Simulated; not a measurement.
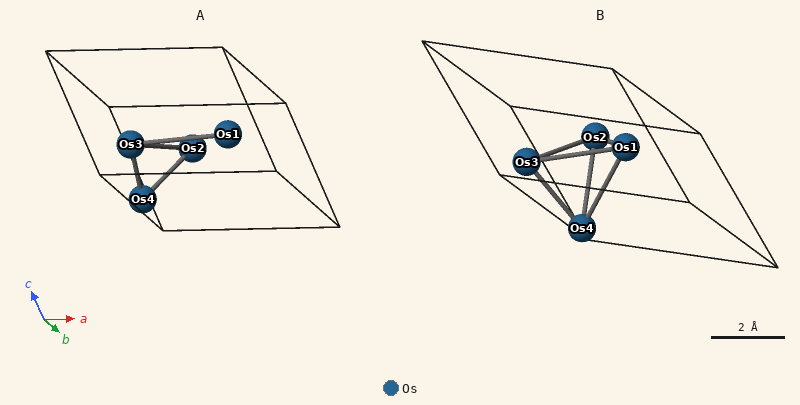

Two geometries of solid Os (built on the random type) (coarse preliminary run), drawn at one scale. One is the start of a relaxation, the other its converged end. A ball-and-stick model of the cell of the calculation, seen from a free direction.

Level of theory: DFT PBE, scalar-relativistic, plane waves, PAW. (plane-wave cutoff 420 eV; k-point mesh 4 × 6 × 6; occupations gaussian; smearing width 0.1 eV; no spin polarisation; cell and atoms relaxed; force threshold 0.04 eV/Å; at most 70 steps)

Which geometry has the lower energy?

Answer. Structure B is the relaxed one. Case: random cell without symmetry. Over 12 accepted moves (14 points after the start) the energy falls by 8579 meV per atom. Largest force component: 49 eV/Å at the start, 0.0047 eV/Å at the end. Pressure: 266.80 GPa at the start and −0.01 GPa at the end. At 2 points the geometry stayed and the basis and grid were re-selected for the new cell (energy shift of 23.5 meV per atom at most each time). The atom that moves furthest relative to the cell is Os4 (0.93 Å along [1 0 −2]). Cell: a 4.905 → 5.306 Å (+8.2 %), b 3.817 → 4.355 Å (+14.1 %), c 3.845 → 4.360 Å (+13.4 %), α 110.4° → 119.2°, β 113.0° → 127.6°, γ 68.0° → 52.4°. Volume +4.1 %. Among the contacts that change: Os2–Os3 4.335 → 2.791 Å, Os2–Os3 (another image) 1.690 → 2.804 Å, Os1–Os4 1.808 → 2.830 Å, Os1–Os3 3.588 → 2.832 Å. New near contacts form: Os1–Os2 (3.20 → 2.54 Å), Os1–Os3 (3.59 → 2.83 Å), Os1–Os4 (3.43 → 2.80 Å), Os1–Os4 (3.49 → 2.79 Å). The space group (tolerance 0.01 Å) goes from P1 (No. 1) to Fmmm (No. 69).

Timing: the PBE cell relaxation behind this (4 atoms in its input) took 56 s on 4 threads (processor not recorded). The program was a development build.
